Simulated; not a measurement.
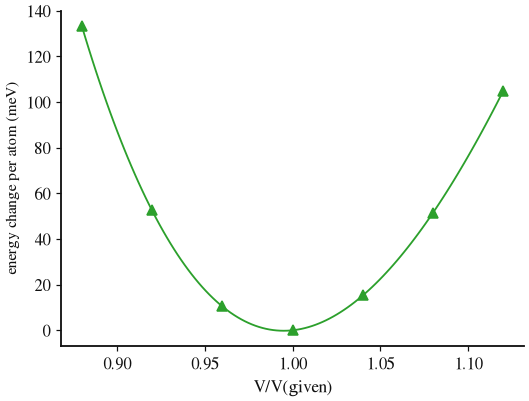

The picture above shows the energy change per atom against V/V(given).

How it was computed, with an electronic-structure code: plane-wave DFT, scalar-relativistic PAW made under PBE with cores redone for the functional, no dispersion; the given relaxed cell is scaled uniformly, energy at zero smearing counts from the unscaled cell, pressure at the given Fermi-Dirac smearing is positive in compression. Level: revPBE, no spin polarisation.

For which of these solids was it computed?
A. Nb, Pm-3m (No. 221), 20.4 Å³/atom
B. Cs, P6_3/mmc (No. 194), 129.1 Å³/atom
C. Te, P6_3/mmc (No. 194), 32.3 Å³/atom

Answer. A, Nb: energy change per atom from 0 meV to 133 meV, V0 20.3 Å³/atom, B0 128 GPa. The others give: Te, energy change per atom from 0.00 meV to 80.65 meV, V0 32.17 Å³/atom, B0 45.9 GPa; Cs, energy change per atom from 0.00 meV to 12.05 meV, V0 129.4 Å³/atom, B0 1.66 GPa.

Cost: 21 timed runs behind this (revPBE equation of state) took 1 to 13 s of wall time each (median 1.9 s), on 2 threads of Arm Neoverse V1 (where recorded). Some hosts were shared with other jobs. The program was a development build.
